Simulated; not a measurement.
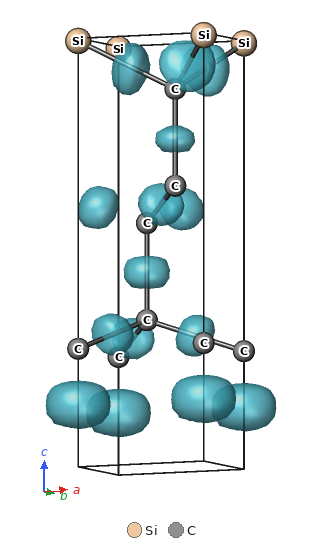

The picture shows: SiC$_{5}$. Isosurface of the ELF at 0.85 (cyan), seen at an oblique angle. Only the valence region is drawn (cores and ρ < 0.01 e/Å³ removed). Sticks mark near contacts.

Space group P3m1; a generated structure, not necessarily the stable one.

Level of theory: DFT PBE, scalar-relativistic, plane waves, PAW.

Q: Identify the bonds, lone pairs and shells in this picture.

A: The surface consists of eight regions between bonded C–C atoms (shared pairs) and four regions between bonded C–Si atoms (shared pairs), counted in one cell of 6 atoms. Any copies at cell faces, edges or corners count once.

Values along some short contacts:
C–C (1.53 Å): the ELF peaks at about 0.90 between the atoms; localised, covalent bonding. Si–C (1.76 Å): the ELF peaks at about 0.90 between the atoms (localised, covalent bonding).

Q: Metal or insulator at this level of theory?

A: It is gapped, with a Kohn–Sham gap of 1.2 eV on the k-point mesh, an upper bound to the gap of this method.

Cost: the PBE cell relaxation behind this (6 atoms in its input) took 31 s (wall time) on one thread of Arm Neoverse V2, with a peak memory of 0.35 GiB. Command: `dft run input.yaml --threads 1 --pin off --max-ram 2560MiB --backend cpu --events-out ev --progress --plain --runs-dir out`. The host was shared with other jobs. The program was a development build.
